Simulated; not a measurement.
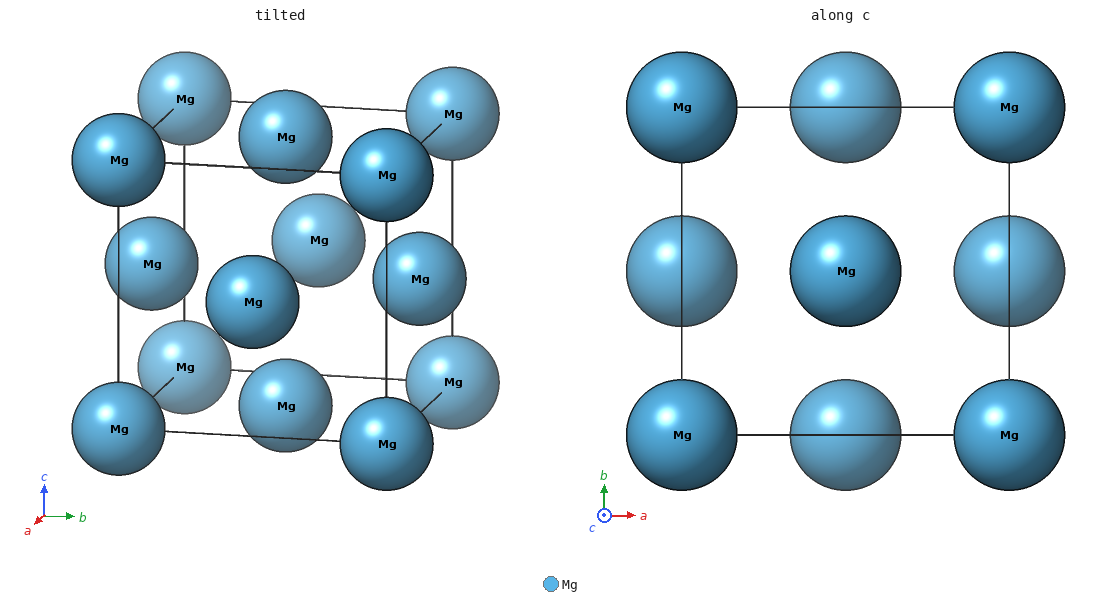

Structure drawing (spheres-only), viewed slightly off an axis and along the c axis. Atoms at the boundary of the conventional unit cell (the box) are drawn once for each face, edge or corner they touch.

Mg, face-centred cubic (Cu type), space group Fm-3m (No. 225), a = 4.525 Å, b = 4.525 Å, c = 4.525 Å, α = 90.00°, β = 90.00°, γ = 90.00°. It derives from a structure type filled with this element by a generator (whether the element takes this form wasn't checked). The cell was then set to another volume. It was run through an electronic-structure code as a DFT input.

This one geometry was computed with an electronic-structure code (DFT, plane waves, PAW) at three levels of theory: PBE, PBE with spin-orbit coupling and r2SCAN.

Q: How does the band gap change with the level of theory?

A: All levels give a metal.

Q: Collect the results in a table.

A:
| level | cutoff (eV) | k-mesh of the run's cell | gap (eV) | pressure (GPa) |
| --- | --- | --- | --- | --- |
| PBE | 420 | 16×16×16 | metal | 0.0 |
| PBE with spin-orbit coupling | 600 | 16×16×16 | metal | 0.0 |
| r2SCAN | 600 | 16×16×16 | metal | -0.7 |

Gaps are taken on the k-mesh, the band path or extra points of each run.

Wall time of the runs: PBE single point, 1 s on 2 threads; r2SCAN single point, 3 s on 2 threads; PBE single point with spin-orbit coupling, 4 s on 4 threads. The processor wasn't recorded. This isn't a like-for-like benchmark. The program was a development build.
